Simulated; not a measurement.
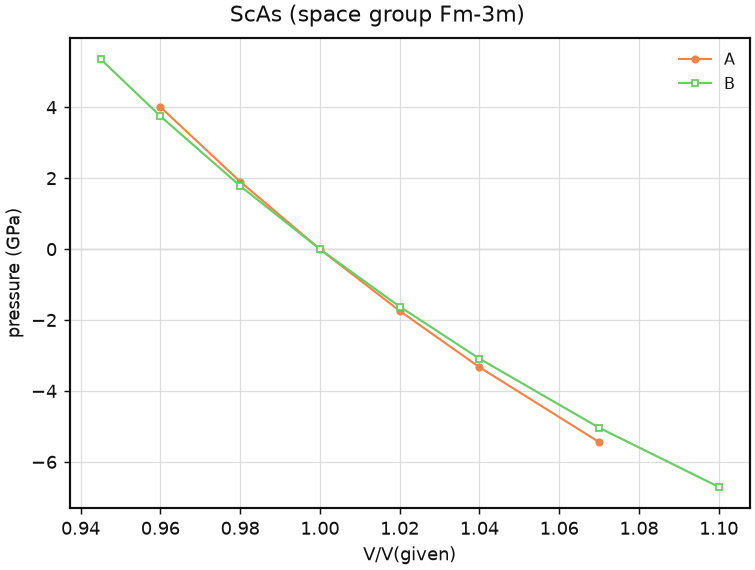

Plotted: pressure against V/V(given), with one curve for each functional, for ScAs (space group Fm-3m). The labels are replaced by letters. In alphabetical order the cases are: PBE; r2SCAN.

Computed with an electronic-structure code: plane-wave density functional theory, PAW datasets, Gaussian smearing 0.05 eV: equation of state, the given cell scaled in volume with shape and atoms relaxed at each volume; third-order Birch-Murnaghan fit. All runs: no spin polarisation.

PAW set soft_2; k mesh 10×10×10.

**Which letter stands for which functional?**

A: r2SCAN; B: PBE.

Time and hardware: 14 of the runs behind this (inputs of 2 atoms) needed 1 to 19 s of wall time each (median 3 s), on 2 threads of Arm Neoverse V1 (where recorded). Some hosts were shared, and the program was a development build.
